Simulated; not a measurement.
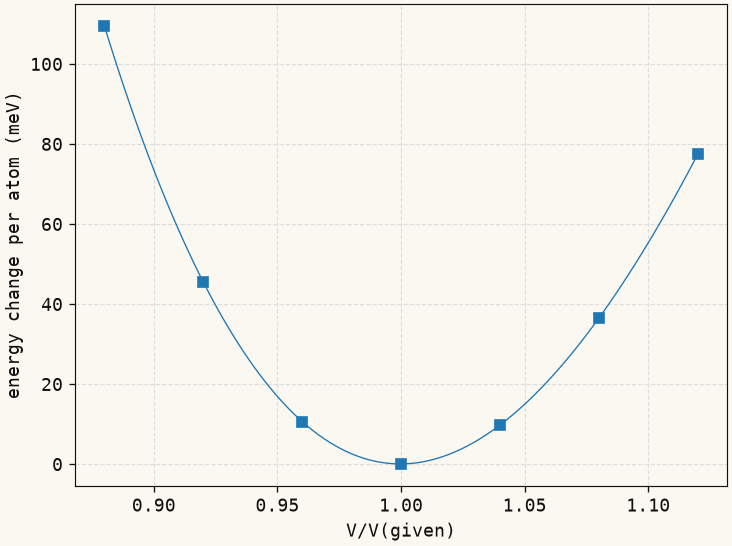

The figure shows the energy change per atom against V/V(given).

How it was computed, with an electronic-structure code: plane-wave DFT, scalar-relativistic PAW made under PBE with cores redone for the functional, no dispersion; the given relaxed cell is scaled uniformly, energy at zero smearing counts from the unscaled cell, pressure at the given Fermi-Dirac smearing is positive in compression. Level: r2SCAN, spin-polarised. The state reached is without moments.

Q: For which of these solids was it computed?
A. Rh, P6_3/mmc (No. 194), 13.7 Å³/atom
B. Ti, P6_3/mmc (No. 194), 17.3 Å³/atom
C. Yb, Fm-3m (No. 225), 35.2 Å³/atom

A: B, Ti: energy change per atom from 0 meV to 109 meV, V0 17.3 Å³/atom, B0 117 GPa. The others give: Rh, energy change per atom from 0 meV to 223 meV, V0 13.73 Å³/atom, B0 281 GPa; Yb, energy change per atom from 0.00 meV to 37.53 meV, V0 35.06 Å³/atom, B0 20.9 GPa.

For Rh, limits of the calculation: search for a lower magnetic state is off.

Run times: 21 timed runs behind this (r2SCAN equation of state) took 12 s to 5.4 min of wall time each (median 17 s), on 2 to 4 threads of Arm Neoverse V2 (where recorded). Some hosts were shared with other jobs. The program was a development build.
